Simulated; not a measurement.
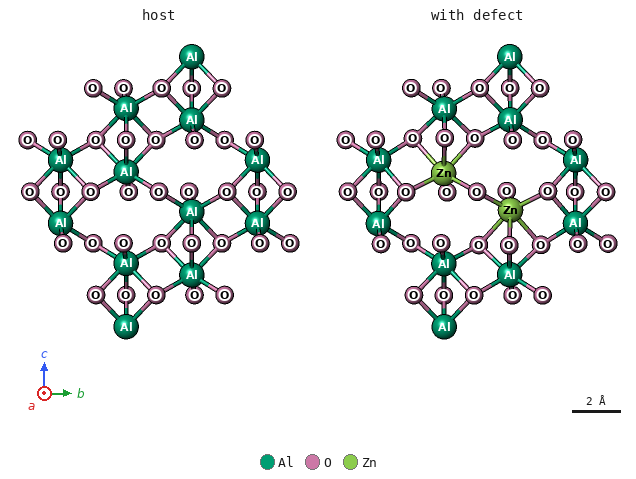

Left: perfect Al2O3. Right: the same region with a pair of point defects, after relaxing the atoms in a supercell of 120 sites. Style: ball-and-stick. Shown: the atoms within 6.0 Å of one point, in a slice 4.2 Å thick across the line of sight, along the a axis.

These are results of DFT, PBEsol, PAW, plane waves, not measurements. Settings: plane-wave cutoff 420 eV; k-point mesh 1 × 1 × 1; mesh shifted by (0.25, 0.25, 0.25); no spin polarisation. Fermi-Dirac smearing of 0.01 eV. The axes drawn are those of the host's conventional cell.

### What kind of defect was made?

Two aluminium atoms are replaced by zinc, the two sites 3.2 Å apart.

The charge state of the cell is 0.

### What does the relaxation do around it?

One site: in the host the Al atom has 6 O at 1.86 to 1.98 Å; the Zn atom ends with 6 O at 1.91 to 2.13 Å. The other site: in the host the Al atom has 6 O at 1.86 to 1.98 Å; the Zn atom ends with 6 O at 1.91 to 2.13 Å. Of the host's atoms, an oxygen atom moves furthest from its site, by 0.13 Å. The Zn atom itself moves about 0.08 Å from where it was put, the exact value depending on how a shift of the host is counted. The Zn atom itself moves about 0.07 Å from where it was put, the exact value depending on how a shift of the host is counted.

Run time: the PBEsol relaxation behind this (120 atoms in its input) took 6.8 s (wall time) on one NVIDIA GB200 GPU, with 8 threads of Arm Neoverse V2. The command was `dft run in.yaml --threads 8 --pin off --max-ram 118750MiB --runs-dir r --events-out ev --progress --plain --backend cuda --devices 0, --max-vram 170GiB`. The machine was shared with other jobs. The program was a development build.
